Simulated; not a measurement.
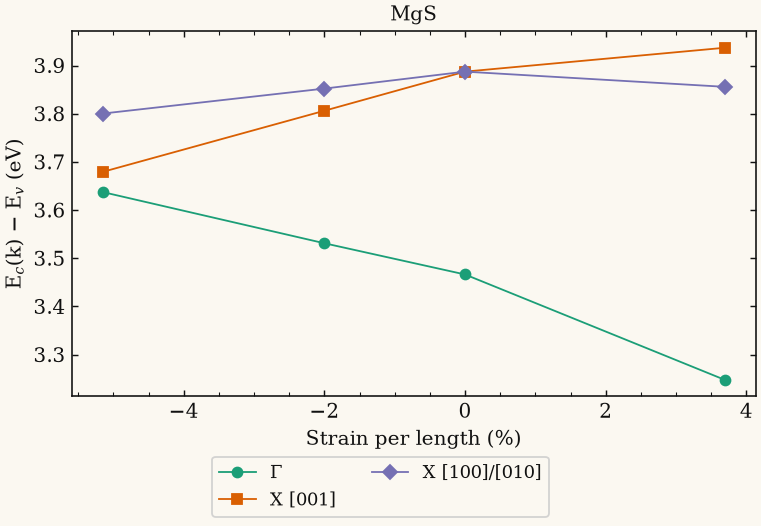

Lowest conduction level at each named k point, counted from the valence-band top at Γ.

System: zincblende MgS, space group F-43m (No. 216), 2 atoms in the primitive cell, relaxed with r2SCAN; unstrained, cubic a = 5.662 Å. The cell is strained along z with the other two lengths held; symmetry fixes the atoms. Points keep the names of the unstrained cell; those that the strain makes unlike carry their directions on the cubic axes x, y, z. Computed with an electronic-structure code: PBE, built-in PAW set, no spin polarisation, no spin-orbit coupling, 8×8×8 k mesh, 420 eV cutoff, Fermi-Dirac smearing of 0.02 eV.

Q: How does the strain split the X points of the conduction band?

A: Unstrained, the X points are equivalent. At −5.15 % the lowest conduction level is 3.68 eV at X [001] and 3.80 eV at X [100]/[010] above the valence top, a splitting of 0.12 eV, or 23 meV for each 1 % of strain on average.

The values:
```
 strain  Γ (eV)  X [001] (eV)  X [100]/[010] (eV)
−5.15 %    3.64          3.68                3.80
   −2 %    3.53          3.81                3.85
    0 %    3.47          3.89                3.89
+3.69 %    3.25          3.94                3.86
```

The strain splits the threefold valence top at Γ, and levels count from its highest part. LDA, GGA and most meta-GGA functionals understate gaps. The usual form of MgS is rocksalt.

Run times: 4 timed runs behind this (PBE single point; inputs of 2 atoms) needed 0.54 to 3.4 s of wall time each, on 2 to 4 threads of Intel Xeon Platinum 8488C (Sapphire Rapids), where recorded. Launch command of the longest: `dft run input.yaml --threads 2 --pin off --max-ram 2211MiB --backend cpu --events-out ev --progress --plain --runs-dir out`. Some hosts were shared, so the times are rough. The program was a development build.
